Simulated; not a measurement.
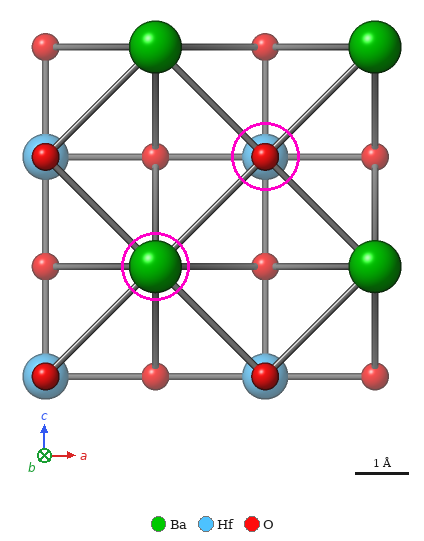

Perfect BaHfO3. A ball-and-stick model of the atoms within 4.6 Å of one point, in a slice 5.0 Å thick across the line of sight, seen along the b axis.

Level of theory: DFT, PBEsol, PAW, plane waves. (plane-wave cutoff 420 eV; k-point mesh 1 × 1 × 1; mesh shifted by (0.25, 0.25, 0.25); no spin polarisation) Fermi-Dirac smearing of 0.01 eV. The axes drawn are those of the host's conventional cell.

A hafnium atom is replaced by barium and a barium atom is replaced by hafnium, the two sites 3.6 Å apart at the ringed places, in charge state 0. The supercell has 40 sites, and the atoms are relaxed at the host's cell.

> How do the neighbours respond?

In the host the Hf atom has 6 O at 2.08 Å; the Ba atom ends with 6 O at 2.40 to 2.54 Å. In the host the Ba atom has 12 O at 2.94 Å; the Hf atom ends with 6 O at 2.06 to 2.23 Å. Of the host's atoms, an oxygen atom moves furthest from its site, by 0.85 Å. The Ba atom itself moves about 0.49 Å from where it was put, the exact value depending on how a shift of the host is counted. The Hf atom itself moves about 0.77 Å from where it was put, the exact value depending on how a shift of the host is counted.

The relaxed defect, seen from the same direction:

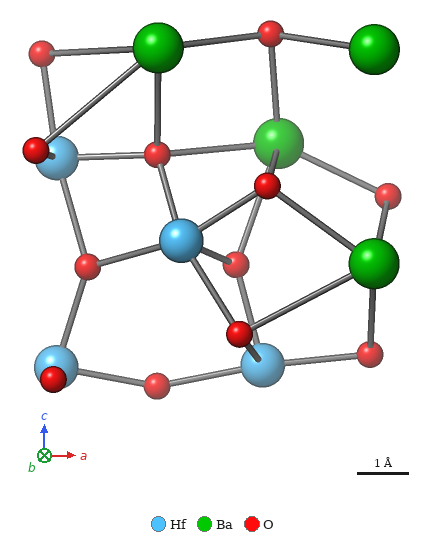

Limits of the set-up: the periodic images lie only 8.3 Å apart, so the values are limited by the cell's size.

Run time: the PBEsol relaxation behind this (40 atoms in its input) took 2 min of wall time on 8 threads of Intel Xeon Platinum 8259CL. Command: `dft run in.yaml --threads 8 --pin off --max-ram 13300MiB --runs-dir r --events-out ev --progress --plain`. The machine was shared with other jobs. The program was a development build.
